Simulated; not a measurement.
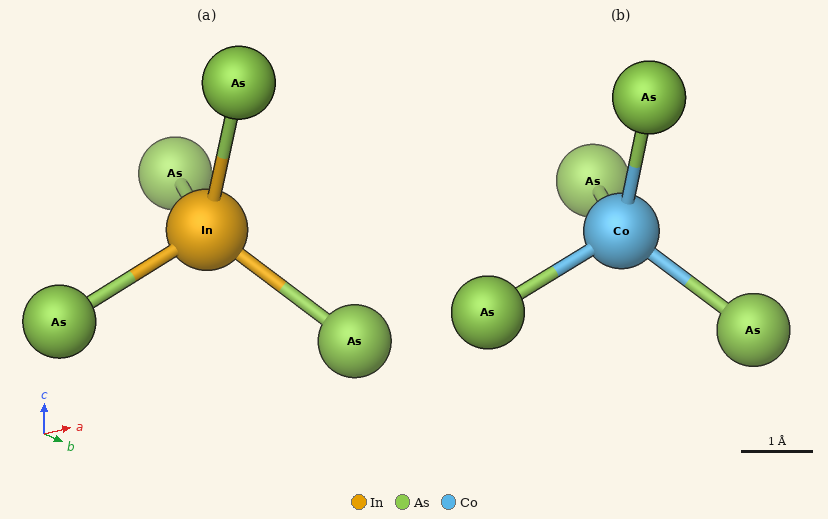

Left: perfect InAs. Right: the same region with one point defect, after relaxing the atoms in a supercell of 64 sites. A ball-and-stick model of the atoms within 3.8 Å of one point, seen from a free direction.

These are results of DFT, PBEsol, PAW, plane waves, not measurements. Set-up: plane-wave cutoff 420 eV; k-point mesh 1 × 1 × 1; mesh shifted by (0.25, 0.25, 0.25); collinear spin. Fermi-Dirac smearing of 0.01 eV. A uniform background neutralises the charged cell. The axes drawn are those of the host's conventional cell.

> Which defect is it?

An indium atom is replaced by cobalt.

The charge state of the cell is −1.

> How does the lattice respond?

In the host the In atom has 4 As at 2.64 Å; the Co atom ends with 4 As at 2.35 Å. Of the host's atoms, an arsenic atom moves furthest from its site, by 0.33 Å. The cell's net moment is 3.00 μB.

Limits of the set-up: the cell is charged, on a uniform background, and energies carry no finite-size correction.

Timing: the PBEsol relaxation behind this (64 atoms in its input) took 21 s of wall time on one NVIDIA GB300 GPU, with 8 threads of Arm Neoverse V2. The machine was shared with other jobs. The program was a development build.
